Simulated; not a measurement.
```
CELL_PARAMETERS angstrom
2.46000 0.00000 0.00000
-1.23000 2.13042 0.00000
0.00000 0.00000 16.00000
ATOMIC_POSITIONS crystal
C 0.00000 0.00000 0.50000
C 0.33333 0.66667 0.50000
```

Theory: DFT r2SCAN, scalar-relativistic, plane waves, PAW.

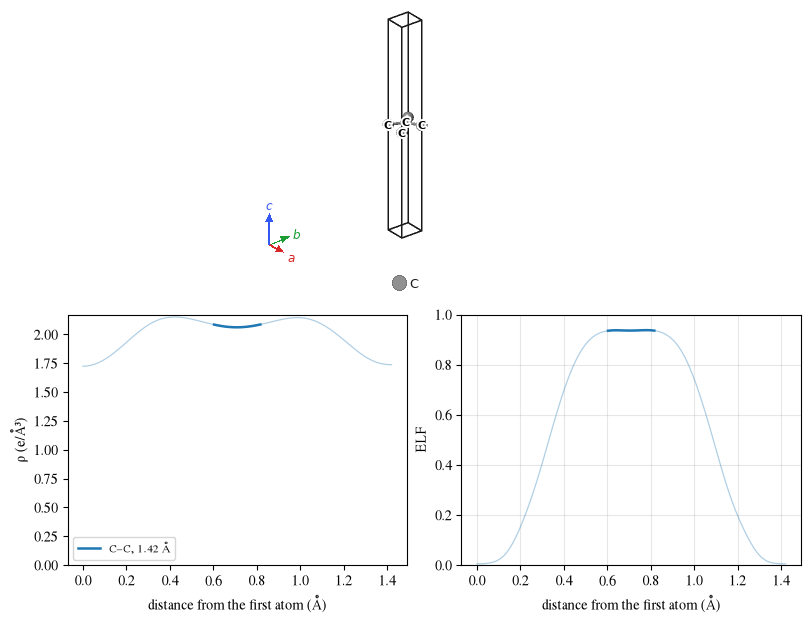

C. Valence electron density and ELF along straight lines between neighbouring atoms. Thin, pale parts lie inside the atomic spheres. The structure is drawn too.

The density is the valence pseudo-density of a PAW calculation; it isn't the true density close to the nuclei.

**What can be read from the curves?**

C–C (1.42 Å): the density is about 2.1 e/Å³ at the midpoint; the ELF peaks at about 0.95 between the atoms.

Time and hardware: the r2SCAN single point behind this (2 atoms in its input) took 7.4 s (wall time) on 4 threads of Arm Neoverse V1, with a peak memory of 0.63 GiB. The host was shared, and the program was a development build.
